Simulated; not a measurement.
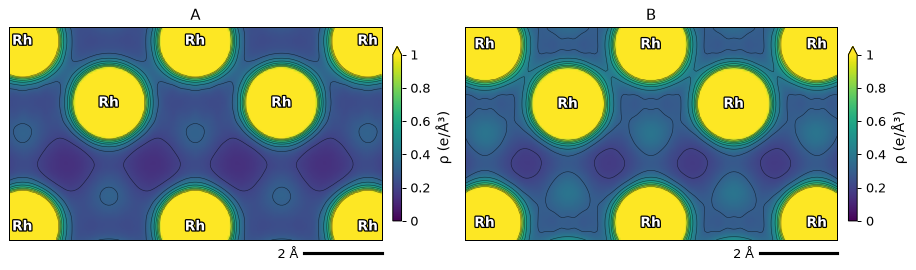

Rh. The valence electron density of two cells that differ in size, on the (110) plane of each (indices in the axes of the calculation cell), at one length scale and on one colour scale; one has 13.2 and the other 14.9 Å³ an atom.

Level of theory: DFT, r2SCAN, plane waves (500 eV) with PAW, scalar-relativistic.

The density is the valence pseudo-density of a PAW calculation; it isn't the true density close to the nuclei.

The larger cell:

```xyz
2
Lattice="-1.5325 1.8650 1.3669 1.8650 -1.5325 1.3669 3.1139 3.1139 -0.7579" Properties=species:S:1:pos:R:3 pbc="T T T"
Rh    1.7235   -1.3909    1.3669
Rh    1.0154    2.4310    0.9880
```

The smaller cell: a = 2.667 Å, b = 2.667 Å, c = 4.296 Å, α = 90.00°, β = 90.00°, γ = 120.00°.

> Which panel shows the smaller cell, and what does the compression change?

Panel B is the smaller cell, by 11 % in volume. From the larger cell to the smaller, the shortest Rh–Rh contact goes from 2.75 to 2.64 Å, and the density at its midpoint from 0.33 to 0.4 e/Å³; the pressure goes from −17 to 13 GPa.

Of two timed runs behind this (r2SCAN equation of state; inputs of 2 atoms), the shorter needed 60 s of wall time and the longer 75 s, on one thread of Intel Xeon Platinum 8259CL (Skylake/Cascade Lake). The hosts were shared, and the program was a development build.
